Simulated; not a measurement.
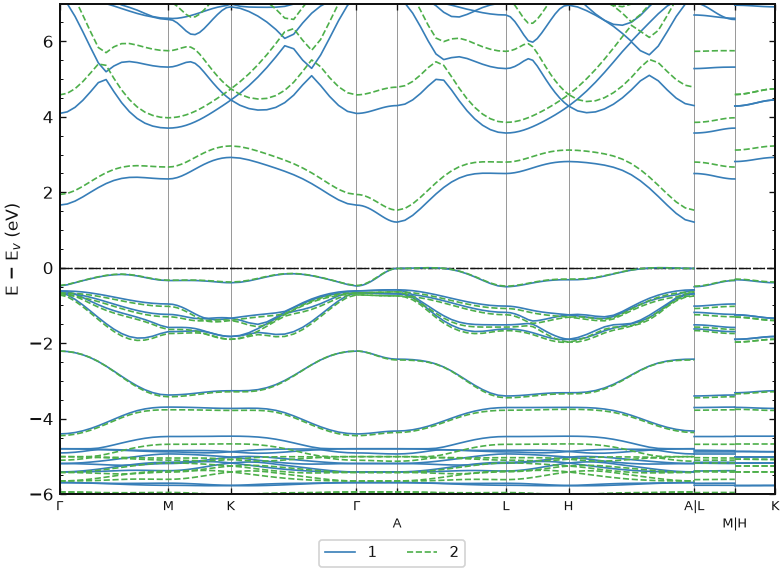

Band structures of HgBr, space group P-3m1 (No. 164), 4 atoms in the cell, by two methods on the same cell. Each is counted from its own valence-band top.

Which curve is which? The methods: PBE, r2SCAN.

Answer. 1 is PBE; 2 is r2SCAN. PBE gives a gap of 1.21 eV along the path and r2SCAN gives a gap of 1.53 eV along the path.

Settings. PBE: DFT PBE, scalar-relativistic, plane waves, PAW, no spin polarisation, 6×6×4 k mesh, 420 eV cutoff, Gaussian smearing of 0.02 eV. r2SCAN: DFT r2SCAN, scalar-relativistic, plane waves, PAW, no spin polarisation, 6×6×4 k mesh, 500 eV cutoff, Gaussian smearing of 0.02 eV.

The structure is an invented one, so it need not be a known or stable phase. Spin-orbit coupling is left out, which matters for Hg.

Wall times with 4 atoms in the input: PBE single point, 34 s; r2SCAN single point, 45 s. They ran on one thread of Intel Xeon 6975P-C (Granite Rapids). The times give a sense of scale, and aren't a controlled comparison. The hosts were shared, and the program was a development build.
